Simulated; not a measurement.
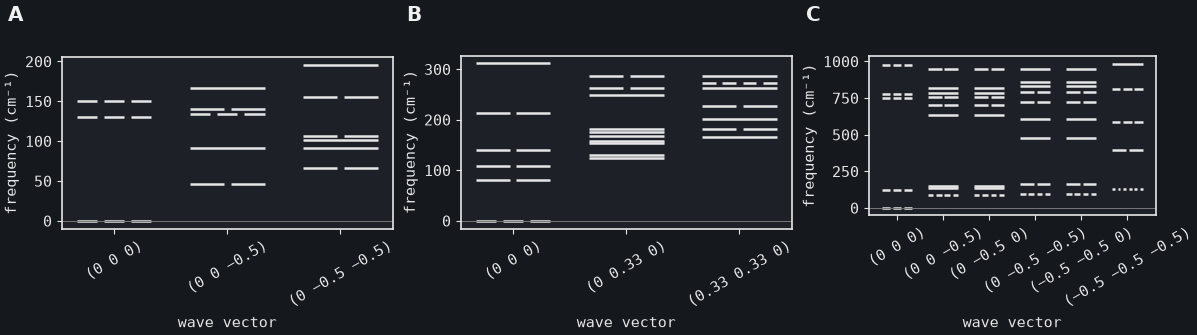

Each panel shows the phonon frequencies at several wave vectors (in fractions of the reciprocal vectors of the given cell) for one of these solids: Al, P6_3/mmc (No. 194), 16.6 Å³/atom; Na₂Te, Fm-3m (No. 225), 32.8 Å³/atom; SrH₃Pd, Pm-3m (No. 221), 11.4 Å³/atom.

How it was computed, with an electronic-structure code: harmonic phonon frequencies at the irreducible points of a q mesh with atoms at rest in the given cell, q in fractions of the reciprocal cell vectors, no long-range term at q = 0, imaginary frequencies are negative, the first points where there are many; plane waves with PAW datasets. Level: PBE, no spin polarisation.

Match the panels to the solids.

Answer. A is Na₂Te (modes from 0.0 to 195.8 cm⁻¹); B is Al (modes from 0.0 to 311.3 cm⁻¹); C is SrH₃Pd (modes from 0.0 to 985.1 cm⁻¹).

For Al, limits of the calculation: metal sensitive to the k mesh.

For Na₂Te, limits of the calculation: response not fully shown to be converged on the k mesh.

For SrH₃Pd, limits of the calculation: levels loosely converged; metal sensitive to the k mesh.

Time and hardware: 3 timed runs behind this (PBE phonon) needed 2.2 to 17 min of wall time each, on one thread of Intel Xeon at 2.7 GHz. Launch command: `dft run input.yaml --threads 1 --pin off --max-ram 2560MiB --backend cpu --events-out ev --progress --plain --runs-dir out`. The hosts were shared, and the program was a development build.
